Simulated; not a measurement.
**Cu: 5 runs along one coordinate**

System: Cu (1 atom in the cell).
Method: DFT, PBEsol, plane waves (420 eV) with PAW, scalar-relativistic, no spin polarisation.

The 5 runs differ only in the geometry, by an even scaling of the cell at fixed fractional positions.

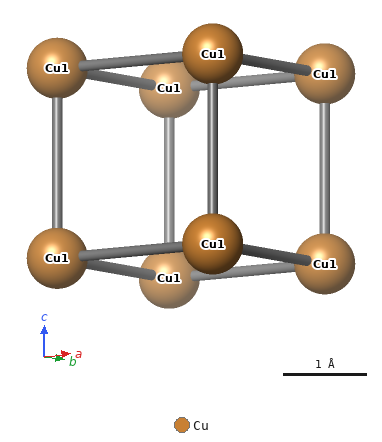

Figure 1. The structure of run 3 (ball-and-stick view of the cell of the calculation, seen at an oblique angle; atoms are numbered from 1 in the order of the input).

## Input of run 3
```yaml
crystal:
  lattice:
    - [2.3277272473, 0.0, 0.0]
    - [0.0, 2.3277272473, 0.0]
    - [0.0, 0.0, 2.3277272473]
  atoms:
    - { symbol: Cu, position: [0.0, 0.0, 0.0] }
hamiltonian:
  xc: pbesol
  pseudopotentials:
    kind: paw
    paw:
      Cu: "pseudopotentials/Cu.paw"
basis:
  ecutwfc: 420
  fft_grid_basis: typed
kpoints:
  mp_grid: { grid: [15, 15, 15], shift: [0, 0, 0] }
magnetization:
  spin_polarized: false
scf:
  occupations: { method: fermi_dirac, width: 0.1 }
  lower_state_search: "off"
output:
  stress: true
  write_density: true
  write_potential: true
  elf: true
  volumetric_format: npy
```

Lattice vectors (Å) and fractional positions of run 3:
```
   2.327727    0.000000    0.000000
   0.000000    2.327727    0.000000
   0.000000    0.000000    2.327727
Cu  0.000000  0.000000  0.000000
```

Run 2 differs from it as follows:
```diff
-    - [2.3277272473, 0.0, 0.0]
-    - [0.0, 2.3277272473, 0.0]
-    - [0.0, 0.0, 2.3277272473]
+    - [2.2949379888, 0.0, 0.0]
+    - [0.0, 2.2949379888, 0.0]
+    - [0.0, 0.0, 2.2949379888]
```

## Results, with one run withheld

```tsv
run	volume per atom (Å³)	free energy per atom, from the lowest run given (meV)	pressure (GPa)
1	11.561	85.93	21.65
2	12.087	?	?
3	12.612	0.96	5.53
4	13.663	0.00	−4.45
5	14.714	50.98	−10.60
```

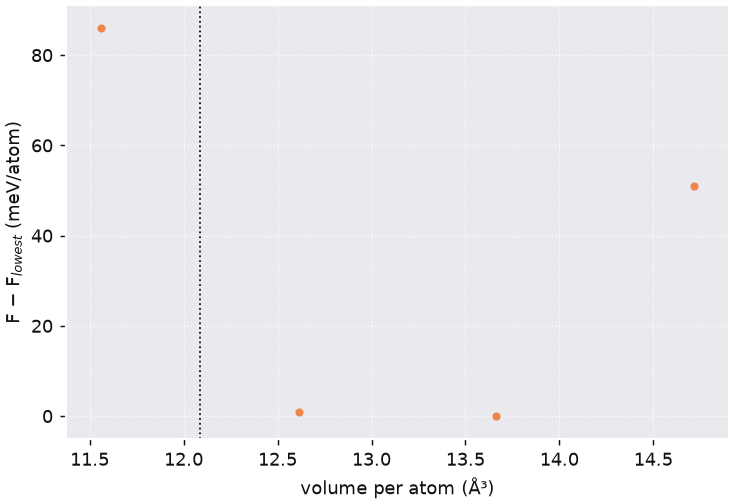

Figure 2. Free energy per atom of the runs given; the dotted line marks run 2.

Estimate the energy of run 2 from the others.

A quadratic polynomial in V^(−2/3) (the Birch–Murnaghan form), fitted to the 4 runs given, misses them by at most 0.82 meV per atom. With x = V^(−2/3) − 0.18041 Å⁻², it reads F = −7.4708 + 719.82 x + 3.5724e+05 x² (meV per atom). At run 2 it gives 31.30 meV per atom, and the run itself gives 30.29. The slope of the fit gives a pressure −dF/dV of 12.55 GPa there, and the run prints 12.63 GPa. The two needn't agree exactly: the fit is approximate, and the printed stress carries an error of its own. The fit has its minimum at 13.160 Å³ per atom, where V d²F/dV² gives 124 GPa: the bulk modulus at this level, since symmetry fixes the shape and the positions.

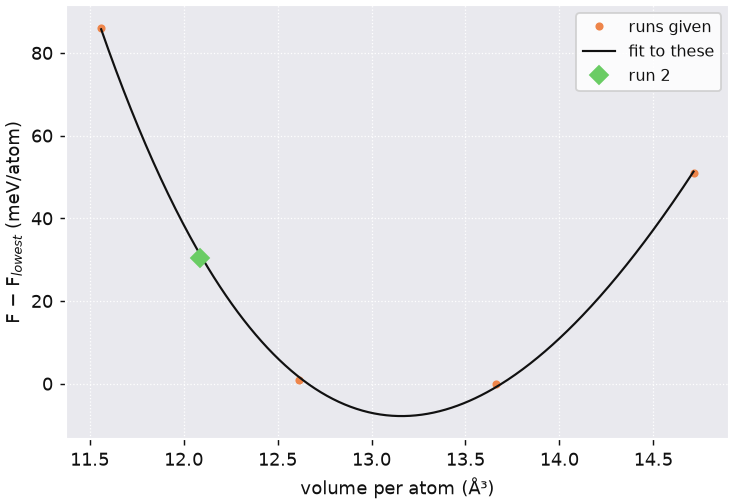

Figure 3. The fit and the withheld run.

## Output, shortened to warnings, some set-up lines, iterations and results (run 2)
```
Warning: [file] the record states the generating functional pbe (its physics header spells it `PBE`), which answers neither for hamiltonian.xc's functional nor for the pbesol family's — results may be inconsistent (PPs are generated against a specific XC)
Basis set: ecut = 420 eV, 251 PW (Γ)
Symmetry: 48 space group operations
k-points: 120 of 3375
Initial density: superposition of atomic densities (neutral atoms: chi_scale 0, normalization atom), corrected by the library's trained network
[...]
SCF iter   1: F=—  HF=-6588.212315 eV  |F-HF|=—  |Δ(HF+E_count)|=         —  Δρ=1.61e-2  dr2=1.54e-2  ethr=1.77e-3  ⟨swp⟩=5.3  Hψ=8491  notcnv=0
SCF iter   2: F=—  HF=-6588.208566 eV  |F-HF|=—  |Δ(HF+E_count)|=   3.75e-3  Δρ=1.38e-3  dr2=1.13e-4  ethr=8.09e-5  ⟨swp⟩=2.6  Hψ=3635  notcnv=0  defer=22
SCF iter   3: F=—  HF=-6588.208522 eV  |F-HF|=—  |Δ(HF+E_count)|=   4.36e-5  Δρ=8.37e-4  dr2=2.60e-5  ethr=5.92e-7  ⟨swp⟩=2.2  Hψ=2640  notcnv=0  defer=22
SCF iter   4: F=—  HF=-6588.208532 eV  |F-HF|=—  |Δ(HF+E_count)|=   9.96e-6  Δρ=5.26e-5  dr2=1.23e-7  ethr=1.37e-7  ⟨swp⟩=1.0  Hψ=1657  notcnv=0  defer=22
SCF iter   5: F=-6588.208532 eV  HF=-6588.208532 eV  |F-HF|=6.64e-11  |Δ(HF+E_count)|=   1.96e-8  Δρ=2.21e-6  dr2=1.57e-10  ethr=6.46e-10  ⟨swp⟩=2.5  Hψ=2730  notcnv=0  …
SCF iter   6: F=-6588.208532 eV  HF=-6588.208532 eV  |F-HF|=0.00e0  |Δ(HF+E_count)|=  6.09e-11  Δρ=1.61e-7  dr2=2.02e-12  ethr=1.00e-12  ⟨swp⟩=4.9  Hψ=8013  notcnv=0
SCF 1 converged in 6 iterations: F = -6588.208532 eV  dr2 = 2.02e-12
SCF converged after 6 iterations
Free energy (F): -6588.208532 eV
Harris-Foulkes:  -6588.208532 eV  (|F-HF|=0.00e0)
Internal energy: -6588.201450 eV  (E = F + TS)
E sigma→0 (E₀):  -6588.204991 eV
Entropy (-TS):   -0.007082 eV (-7.082 meV/atom)
Fermi energy:    15.868688 eV
--- Per-component energies (eV) ---
  E_band       = -371.510779
  E_kinetic    = 301.648691
  E_local      = -4207.526814  (includes V_loc(G=0)·N_el)
  E_nonlocal   = 393.582511
  E_hartree    = 1854.304631
  E_xc         = -89.142700
  E_vxc        = -115.555164  (∫ρ·V_xc dr)
  E_paw        = -1627.888056  (= ΣΔE_a)
  E_vpaw       = -452.269423  (= ΣTr[D̂ρ^β])
  E_aug_tail   = 0.000277  (compensation charges beyond the density's cutoff)
  E_ewald      = -3213.386193
  E_core_change = 0.206202  (= ΣΔE_core)
  E_smearing   = -0.007082  (= −TS)
  E_closure    = -0.000000  (closes the sum)
  Σ components = -6588.208532   (vs F -6588.208532, Δ=0.00e0)
--- Stress (GPa, compression-positive) ---
       12.631733       0.000000       0.000000
        0.000000      12.631733       0.000000
        0.000000       0.000000      12.631733
  P = ⅓ Tr σ = 12.6317 GPa (126.317 kbar)
```

Warnings of the run: the PAW datasets were made with another functional.

Time and hardware: 5 timed runs behind this (PBEsol equation of state) took 0.88 to 1.1 s of wall time each (median 0.91 s), on 2 threads (processor not recorded). The program was a development build.
